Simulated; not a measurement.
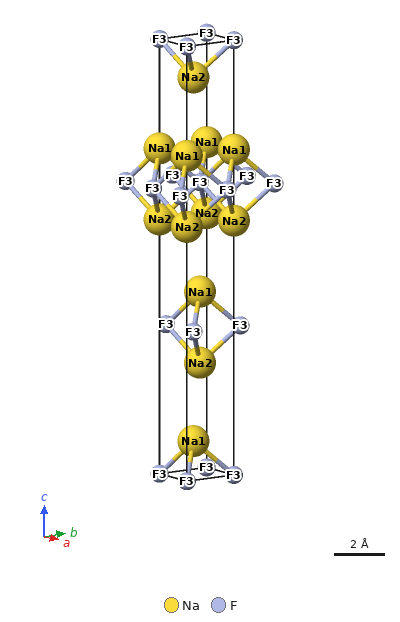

The structure as given in the input (ball-and-stick view of the cell 3 times as large as that of the calculation, set on its symmetry axes, seen slightly off an axis; bonded neighbours outside the cell are drawn too; atoms are numbered from 1 in the order of the input). Near neighbours in the crystal (not all of them lie inside the picture): Na has 3 F at 2.30 Å; F has 6 Na at 2.30 Å.

# Na2F: a changed input and its effect

System: Na2F (R3m, 3 atoms in the cell).
Method of the first run: DFT PBE, scalar-relativistic, plane waves, PAW, spin-polarised.

The structure was made by swapping elements on the sites of another compound; it need not be a known phase. Text and figures count atoms from 1; the logs count them from 0 in places.

### Input, the first run
```yaml
crystal:
  lattice:
    - [1.5358767231, 0.8867388395, 5.9466821961]
    - [-1.5358767231, 0.8867388395, 5.9466821961]
    - [0.0, -1.773477679, 5.9466821961]
  atoms:
    - { symbol: Na, position: [0.7484, 0.7484, 0.7484] }
    - { symbol: Na, position: [0.5849, 0.5849, 0.5849] }
    - { symbol: F, position: [0.0, 0.0, 0.0], spin: 1.0 }
basis:
  ecutwfc: 420
kpoints:
  mp_grid: { grid: [6, 6, 6] }
hamiltonian:
  xc: pbe
scf:
  occupations: { method: gaussian, width: 0.1 }
  lower_state_search: "off"
output:
  forces: true
  stress: true
  eigenvalues: true
  populations: true
magnetization:
  spin_polarized: true
```

Command:
```bash
dft run input.yaml --threads 1 --pin off --max-ram 2560MiB --backend cpu --events-out ev --progress --plain --runs-dir out
```

Hardware: 1 thread of Intel Xeon (Sapphire Rapids), 192 GiB of memory available, shared host.

### Output, shortened to warnings, some set-up lines, iterations and results (the first run)
```
WARN: the starting moments were not kept: the SCF closed with an absolute magnetisation of 1.1e-5 μB, where they sum to 1 μB in size (1 site). That is at most 0.1 of that sum. Measured as dr2_m measures the in/out step, that magnetisation stands 1.2e-11 eV from none, at or under the dr2_threshold of 1.0e-7 eV: it is no larger than a step whose dr2_m would equal this threshold. The system may hold …
Basis set: ecut = 420 eV, 967 PW (Γ), FFT grids on a1−a3, a2−a3, a3, exchange–correlation on 48×48×90 points (8 copies of the dense FFT grid, shifted against one another)
Symmetry: 6 space group operations
k-points: 32 of 216 (time reversal used)
Initial density: superposition of atomic densities (chi_scale 0.1, normalization cell, long waves kept (reshape's long-wave potential 0.84 eV rms))
[...]
SCF iter   1: F=—  HF=-3795.180997 eV  |F-HF|=—  |Δ(HF+E_count)|=         —  Δρ=1.92e-1 (↑1.92e-1 ↓1.88e-1)  dr2=9.78e1  dr2_m=7.85e-2  M=0.960 μB ∫|m|=1.159 μB  β_m=1.00  …
SCF iter   2: F=—  HF=-3784.258143 eV  |F-HF|=—  |Δ(HF+E_count)|=    1.09e1  Δρ=6.29e-2 (↑5.14e-2 ↓6.29e-2)  dr2=3.01e0  dr2_m=9.09e-1  M=0.043 μB ∫|m|=0.216 μB  β_m=0.30  …
SCF iter   3: F=—  HF=-3783.528569 eV  |F-HF|=—  |Δ(HF+E_count)|=   7.30e-1  Δρ=4.33e-2 (↑3.55e-2 ↓4.33e-2)  dr2=1.11e0  dr2_m=5.23e-1  M=0.024 μB ∫|m|=0.153 μB  β_m=0.30  …
SCF iter   4: F=—  HF=-3783.171409 eV  |F-HF|=—  |Δ(HF+E_count)|=   3.57e-1  Δρ=2.78e-2 (↑2.78e-2 ↓2.48e-2)  dr2=3.00e-2  dr2_m=2.97e-1  M=0.012 μB ∫|m|=0.104 μB  β_m=0.30  …
SCF iter   5: F=—  HF=-3783.208812 eV  |F-HF|=—  |Δ(HF+E_count)|=   3.74e-2  Δρ=1.93e-2 (↑1.89e-2 ↓1.93e-2)  dr2=2.82e-3  dr2_m=1.62e-1  M=0.010 μB ∫|m|=0.080 μB  β_m=0.30  …
[... 6 lines ...]
SCF iter  12: F=-3783.266950 eV  HF=-3783.266949 eV  |F-HF|=3.91e-7  |Δ(HF+E_count)|=   1.03e-6  Δρ=1.35e-5 (↑1.35e-5 ↓1.32e-5)  dr2=5.28e-9  dr2_m=7.64e-8  M=0.002 μB …
SCF iter  13: F=-3783.266950 eV  HF=-3783.266950 eV  |F-HF|=8.63e-8  |Δ(HF+E_count)|=   1.08e-6  Δρ=6.84e-6 (↑6.84e-6 ↓6.81e-6)  dr2=8.41e-9  dr2_m=1.80e-8  M=0.001 μB …
SCF iter  14: F=-3783.266951 eV  HF=-3783.266951 eV  |F-HF|=4.41e-9  |Δ(HF+E_count)|=   3.22e-7  Δρ=1.73e-6 (↑1.59e-6 ↓1.73e-6)  dr2=7.22e-10  dr2_m=1.12e-9  M=0.000 μB …
SCF iter  15: F=-3783.266951 eV  HF=-3783.266951 eV  |F-HF|=2.87e-10  |Δ(HF+E_count)|=   1.75e-8  Δρ=2.53e-7 (↑2.49e-7 ↓2.53e-7)  dr2=3.65e-10  dr2_m=5.58e-12  M=0.000 μB …
SCF 1 converged in 15 iterations: F = -3783.266951 eV  dr2 = 3.65e-10
SCF converged after 15 iterations
Magnetization: 0.0000 μB (12.5000 up, 12.5000 down)
Absolute magnetization: 0.0000 μB (∫|ρ↑−ρ↓|, with the PAW one-centre terms)
Spin contamination: 0.0000 ħ² per cell (⟨S²⟩ above its minimum at these occupations)
Per-site moments (μB) at R_I (Å): [(4.572481232871894e-7, 0.9470766343163719), (5.034561255130297e-7, 0.947232440803728), (5.799097230880547e-7, 0.9470766343163719)]
Free energy (F): -3783.266951 eV
Harris-Foulkes:  -3783.266951 eV  (|F-HF|=2.87e-10)
Internal energy: -3783.263258 eV  (E = F + TS)
E sigma→0 (E₀):  -3783.265104 eV
Entropy (-TS):   -0.003693 eV (-1.231 meV/atom)
Fermi energy:    5.157878 eV
--- Per-component energies (eV) ---
  E_band       = -461.501523
  E_kinetic    = 451.057330
  E_local      = -3290.418921  (includes V_loc(G=0)·N_el)
  E_nonlocal   = 304.282797
  E_hartree    = 1211.773896
  E_xc         = -159.375868
  E_vxc        = -204.580111  (∫ρ·V_xc dr)
  E_paw        = -726.773622  (= ΣΔE_a)
  E_vpaw       = -145.392539  (= ΣTr[D̂ρ^β])
  E_aug_tail   = 0.002039  (compensation charges beyond the density's cutoff)
  E_ewald      = -1573.810909
  E_smearing   = -0.003693  (= −TS)
  E_closure    = 0.000000  (closes the sum)
  Σ components = -3783.266951   (vs F -3783.266951, Δ=0.00e0)
--- Forces (eV/Å), atoms counted from 1 ---
  atom   1  Na    -0.00000000     0.00000000    -0.06037927
  atom   2  Na     0.00000000     0.00000000     0.06568967
  atom   3  F      0.00000000    -0.00000000    -0.00525433
  max |Σ_I F_I| component: 5.61e-5 eV/Å
--- Stress (GPa, compression-positive) ---
        7.826739       0.000000       0.000000
        0.000000       7.826739      -0.000000
        0.000000      -0.000000       2.430258
  P = ⅓ Tr σ = 6.0279 GPa (60.279 kbar)
--- Löwdin populations: 3 sites ---
  site symbol       q [e]    m [muB]
     0     Na      8.5383     0.0000
     1     Na      8.5390     0.0000
     2      F      7.7865     0.0000
  spilling = 0.005445 (of n_electrons = 25.000000)
```

The input of the second run differs as follows (lines with − go, lines with + come):
```diff
-    - { symbol: F, position: [0.0, 0.0, 0.0], spin: 1.0 }
+    - { symbol: F, position: [0.0, 0.0, 0.0] }
-  populations: true
-magnetization:
-  spin_polarized: true
```

Predict how the results change.

The energy is the same within 0.01 meV per atom. The SCF takes 6 iterations against 15. The two runs start from different initial densities, which also moves the count.

### Output, shortened to warnings, some set-up lines, iterations and results (the second run)
```
Basis set: ecut = 420 eV, 967 PW (Γ), FFT grids on a1−a3, a2−a3, a3, exchange–correlation on 48×48×90 points (8 copies of the dense FFT grid, shifted against one another)
Symmetry: 6 space group operations
k-points: 32 of 216 (time reversal used)
Initial density: superposition of atomic densities (neutral atoms: chi_scale 0, normalization atom), corrected by the library's trained network
[...]
SCF iter   1: F=—  HF=-3783.267579 eV  |F-HF|=—  |Δ(HF+E_count)|=         —  Δρ=1.24e-3  dr2=6.58e-4  ethr=1.77e-3  ⟨swp⟩=5.1  Hψ=2550  notcnv=0
SCF iter   2: F=—  HF=-3783.267073 eV  |F-HF|=—  |Δ(HF+E_count)|=   5.07e-4  Δρ=1.14e-3  dr2=3.83e-4  ethr=2.63e-6  ⟨swp⟩=2.2  Hψ=1185  notcnv=0
SCF iter   3: F=—  HF=-3783.266975 eV  |F-HF|=—  |Δ(HF+E_count)|=   9.81e-5  Δρ=3.75e-4  dr2=3.94e-5  ethr=1.53e-6  ⟨swp⟩=2.0  Hψ=845  notcnv=0
SCF iter   4: F=—  HF=-3783.266951 eV  |F-HF|=—  |Δ(HF+E_count)|=   2.42e-5  Δρ=6.34e-5  dr2=1.59e-6  ethr=1.58e-7  ⟨swp⟩=2.0  Hψ=640  notcnv=0
SCF iter   5: F=-3783.266951 eV  HF=-3783.266951 eV  |F-HF|=1.74e-8  |Δ(HF+E_count)|=   1.87e-7  Δρ=1.13e-5  dr2=5.36e-8  ethr=6.35e-9  ⟨swp⟩=2.1  Hψ=676  notcnv=0
SCF iter   6: F=-3783.266951 eV  HF=-3783.266951 eV  |F-HF|=5.45e-10  |Δ(HF+E_count)|=  7.28e-10  Δρ=2.60e-6  dr2=2.47e-9  ethr=2.14e-10  ⟨swp⟩=3.2  Hψ=2105  notcnv=0
SCF 1 converged in 6 iterations: F = -3783.266951 eV  dr2 = 2.47e-9
SCF converged after 6 iterations
Free energy (F): -3783.266951 eV
Harris-Foulkes:  -3783.266951 eV  (|F-HF|=5.45e-10)
Internal energy: -3783.263258 eV  (E = F + TS)
E sigma→0 (E₀):  -3783.265104 eV
Entropy (-TS):   -0.003693 eV (-1.231 meV/atom)
Fermi energy:    5.157841 eV
--- Per-component energies (eV) ---
  E_band       = -461.501823
  E_kinetic    = 451.057197
  E_local      = -3290.419189  (includes V_loc(G=0)·N_el)
  E_nonlocal   = 304.282949
  E_hartree    = 1211.774031
  E_xc         = -159.375811
  E_vxc        = -204.580038  (∫ρ·V_xc dr)
  E_paw        = -726.773564  (= ΣΔE_a)
  E_vpaw       = -145.392753  (= ΣTr[D̂ρ^β])
  E_aug_tail   = 0.002039  (compensation charges beyond the density's cutoff)
  E_ewald      = -1573.810909
  E_smearing   = -0.003693  (= −TS)
  E_closure    = -0.000000  (closes the sum)
  Σ components = -3783.266951   (vs F -3783.266951, Δ=0.00e0)
--- Forces (eV/Å), atoms counted from 1 ---
  atom   1  Na    -0.00000000     0.00000000    -0.06038723
  atom   2  Na     0.00000000     0.00000000     0.06568907
  atom   3  F      0.00000000    -0.00000000    -0.00533457
  max |Σ_I F_I| component: 3.27e-5 eV/Å
--- Stress (GPa, compression-positive) ---
        7.826797       0.000000       0.000000
        0.000000       7.826797      -0.000000
        0.000000      -0.000000       2.430263
  P = ⅓ Tr σ = 6.0280 GPa (60.280 kbar)
```

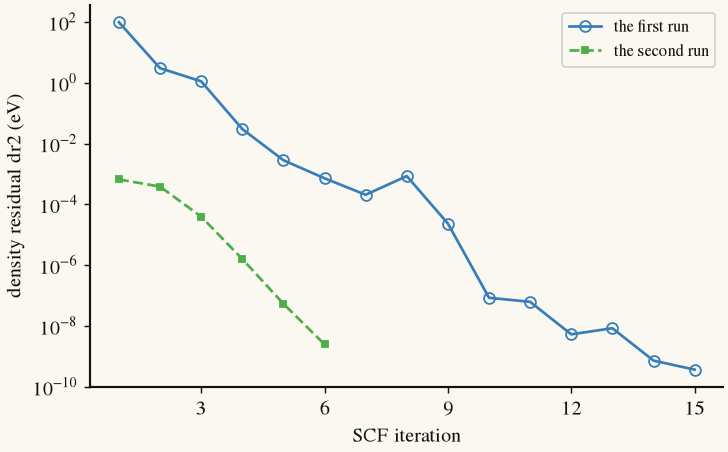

Convergence of the two runs: density residual dr2 against the SCF iteration. The first run takes 15 iterations in all, and the second run takes 6.

### The two runs side by side

| quantity | the first run | the second run |
| --- | --- | --- |
| outcome | converged | converged |
| free energy per atom (eV) | −1261.0890 | −1261.0890 |
| energy per atom, smearing taken to zero (eV) | −1261.0884 | −1261.0884 |
| gap on the mesh (eV) | 0.00 | 0.00 |
| net moment of the cell (μB) | 0.00 | – |
| absolute moment of the cell (μB) | 0.00 | – |
| pressure (GPa) | 6.03 | 6.03 |
| largest force (eV/Å) | 0.066 | 0.066 |
| SCF iterations | 15 | 6 |
| irreducible k-points | 32 | 32 |
| plane waves at Γ | 967 | 967 |
| wall time (shared host) | 7.3 s | 1.5 s |

For the first run: Warnings: starting moments were lost or changed. For the second run: The cell holds an odd number of electrons but the run has no spin polarisation.
